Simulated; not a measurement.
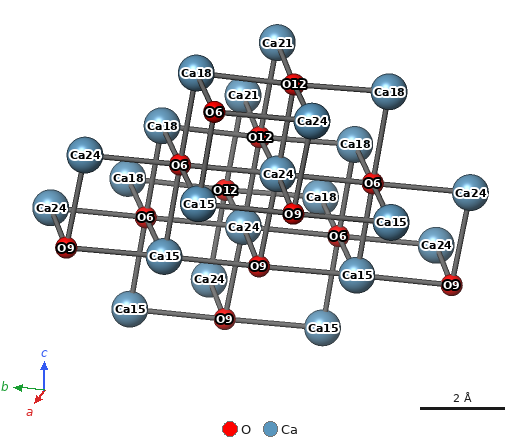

Starting structure of a slab of composition O₁₂Ca₁₂. The picture is a ball-and-stick view of the atoms within 5.8 Å of the atom that moves most (axes of the 2 × 2 repeat of the cell, outlined in the plane, without the vacuum (origin shifted)), seen from a free direction.

Method: DFT, PBEsol, PAW, plane waves.

Input file:
```yaml
crystal:
  lattice:
    - [2.383800, -2.383800, 0.000000]
    - [0.000000, 0.000000, 4.767600]
    - [-22.303288, -22.303288, 0.000000]
  atoms:
    - { symbol: O, position: [0.503733, 0.999323, 0.792994] }
    - { symbol: O, position: [0.496237, 0.991334, 0.580922] }
    - { symbol: O, position: [0.499794, 0.006598, 0.367047] }
    - { symbol: O, position: [0.495030, 0.994132, 0.686946] }
    - { symbol: O, position: [0.499691, 0.996294, 0.473605] }
    - { symbol: O, position: [0.510866, 0.998140, 0.260367] }
    - { symbol: O, position: [0.998513, 0.500076, 0.634522] }
    - { symbol: O, position: [0.994612, 0.502847, 0.419475] }
    - { symbol: O, position: [0.994279, 0.502517, 0.205123] }
    - { symbol: O, position: [0.002353, 0.502553, 0.739839] }
    - { symbol: O, position: [0.008832, 0.501199, 0.526989] }
    - { symbol: O, position: [0.003389, 0.496949, 0.312135] }
    - { symbol: Ca, position: [0.999553, 0.998230, 0.633720] }
    - { symbol: Ca, position: [0.004217, 0.000993, 0.419895] }
    - { symbol: Ca, position: [0.999833, 0.994032, 0.205939] }
    - { symbol: Ca, position: [0.004086, 0.992876, 0.740865] }
    - { symbol: Ca, position: [0.002604, 0.003900, 0.526571] }
    - { symbol: Ca, position: [0.990539, 0.006078, 0.313159] }
    - { symbol: Ca, position: [0.494998, 0.501535, 0.794166] }
    - { symbol: Ca, position: [0.503111, 0.490317, 0.580216] }
    - { symbol: Ca, position: [0.489972, 0.497066, 0.367843] }
    - { symbol: Ca, position: [0.492816, 0.497666, 0.688042] }
    - { symbol: Ca, position: [0.505179, 0.503015, 0.472500] }
    - { symbol: Ca, position: [0.498037, 0.493682, 0.259986] }
kpoints:
  mp_grid: { grid: [6, 4, 1] }
hamiltonian:
  xc: pbesol
scf:
  occupations: { method: fermi_dirac, width: 0.01 }
relax:
  f_tol: 0.03
  max_steps: 80
  escape_saddle: false
  adjacent_minimum: "off"
output:
  forces: true
  eigenvalues: true
  populations: true
```

Launched with:
```bash
dft run in.yaml --threads 8 --pin off --max-ram 118750MiB --runs-dir r --events-out ev --progress --plain --backend cuda --devices 0, --max-vram 170GiB
```

Where does the relaxation end?

Answer. The energy falls by 0.522 eV per cell of the calculation in 4 geometry steps. The largest force component goes from 0.91 to 0.022 eV/Å. The largest move relative to the structure's centre is that of O9, 0.18 Å at 7° to the normal (+c side). By element the largest moves are O 0.18 Å, Ca 0.12 Å. The lattice vectors keep their values. Some distances before and after: O9–Ca24 2.425 → 2.243 Å, O6–Ca15 2.432 → 2.250 Å, O6–Ca18 2.321 → 2.463 Å, O6–Ca15 (another image) 2.380 → 2.249 Å. Among the angles between lasting bonds that change: O9–Ca24–O9 88.5° → 97.5°, Ca24–O9–Ca24 88.5° → 97.5°, Ca15–O6–Ca15 88.9° → 97.1°. The run took 4.3 s on 1 × NVIDIA GB200 with 8 threads of Arm Neoverse-V2, peak memory 1.9 GiB.

Final geometry:

```
CELL_PARAMETERS angstrom
2.38380 -2.38380 0.00000
0.00000 0.00000 4.76760
-22.30329 -22.30329 0.00000
ATOMIC_POSITIONS crystal
O 0.50042 0.99872 0.78942
O 0.49953 0.99868 0.57991
O 0.49941 0.99888 0.36583
O 0.49975 0.99878 0.68584
O 0.49950 0.99858 0.47314
O 0.49952 0.99911 0.25685
O 0.99952 0.49874 0.63441
O 0.99967 0.49867 0.42036
O 0.99937 0.49934 0.21075
O 0.99998 0.49865 0.74334
O 0.99943 0.49862 0.52713
O 0.99952 0.49900 0.31438
Ca 0.99977 0.99881 0.63395
Ca 0.99927 0.99867 0.42011
Ca 0.99929 0.99919 0.20962
Ca 0.00061 0.99864 0.74256
Ca 0.99965 0.99874 0.52691
Ca 0.99939 0.99887 0.31380
Ca 0.50116 0.49855 0.79057
Ca 0.49970 0.49879 0.58019
Ca 0.49935 0.49878 0.36630
Ca 0.49960 0.49873 0.68644
Ca 0.49942 0.49870 0.47342
Ca 0.49944 0.49912 0.25764
```

After the run, drawn alike:

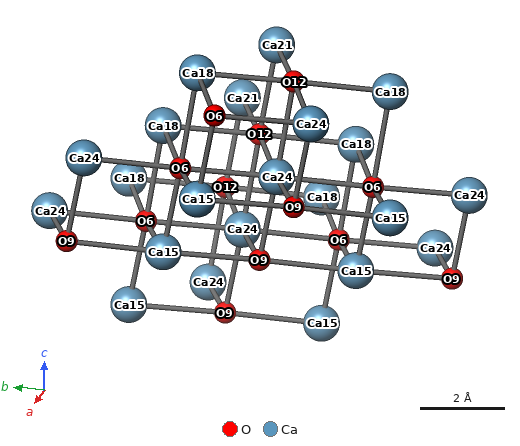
